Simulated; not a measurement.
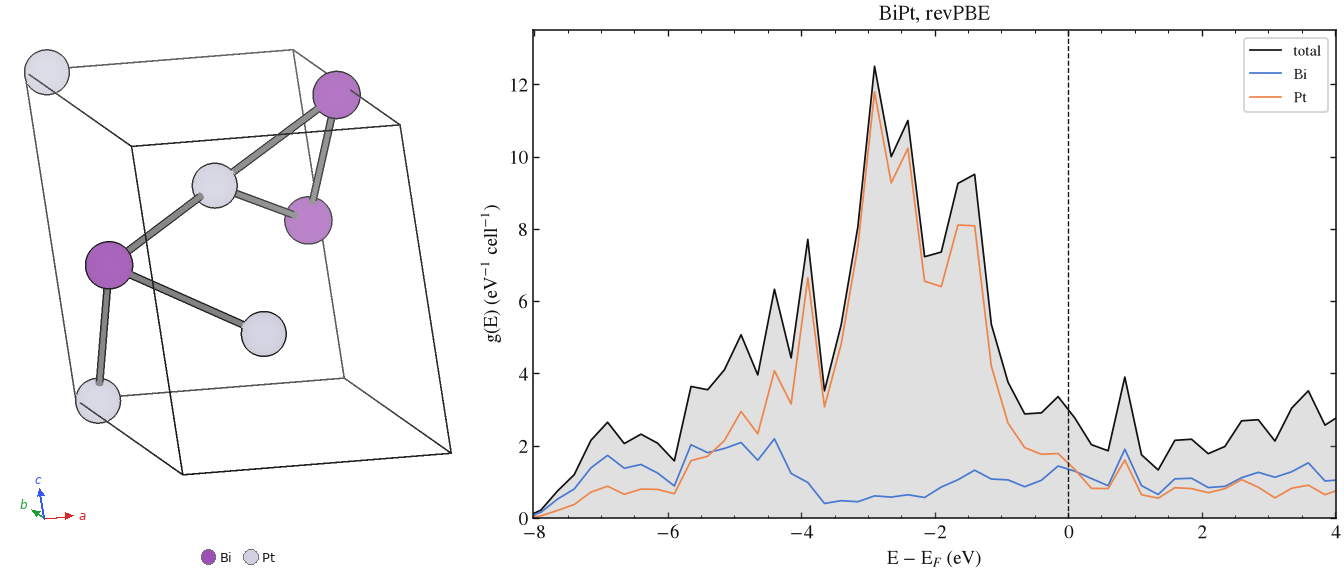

Density of states, beside the structure. Energies are counted from the Fermi level. The partial curves are projected on Löwdin-orthogonalised atomic shells.

The input:

```
crystal:
  lattice:
    - [2.85951699, 4.79520461, -0.0107817]
    - [-2.83936015, 4.78356734, -0.00902349]
    - [-0.00145466, -0.0094643, 4.61993028]
  atoms:
    - { symbol: Bi, position: [0.527219, 0.479627, 0.982665] }
    - { symbol: Bi, position: [0.485596, 0.989276, 0.044952] }
    - { symbol: Bi, position: [0.969518, 0.538629, 0.027349] }
    - { symbol: Pt, position: [0.996221, 0.981153, 0.925003] }
    - { symbol: Pt, position: [0.313477, 0.359796, 0.495036] }
    - { symbol: Pt, position: [0.698243, 0.650215, 0.488553] }
kpoints:
  mp_grid: { grid: [4, 4, 4], shift: [0.5, 0.5, 0.0] }
magnetization:
  spin_polarized: false
scf:
  occupations: { method: fermi_dirac }
  lower_state_search: "off"
  max_iter: 200
hamiltonian:
  pseudopotentials: { kind: paw }
  xc: revpbe
basis:
  ecutwfc: 420
  fft_grid_basis: typed
output:
  forces: true
  stress: true
  eigenvalues: true
  populations: true
  elf: true
  write_potential: true
  volumetric_format: npy
  dos:
    e_range: [-12, 8]
    de: 0.05
    projected: { site_lists: { Bi: [Bi], Pt: [Pt] } }
checkpoint:
  read: saved_state
```

> Metal or insulator, and how many states lie at the Fermi level?

It is a metal. The density of states at the Fermi level is about 3.1 per eV and cell (mean within 0.25 eV), or 0.51 per atom.

> Where is the tallest peak in the window, and which states make it?

The tallest peak in the window is at −2.9 eV; by projected weight it is Pt almost alone.

> What carries the states at the Fermi level?

By projected weight, the states within 0.3 eV of the Fermi level are Pt (55 %) and Bi (45 %).

The structure was built from a prototype or by substitution, so it need not be a known phase. The atoms aren't at rest in this cell (largest force 6.5 eV/Å), so the relaxed material can differ. The cell is at 38 GPa in this functional. Spin-orbit coupling is left out, which matters for Bi and Pt.

Time and hardware: the run behind this (6 atoms in its input) took 15 s on 2 threads (processor not recorded). The program was a development build.
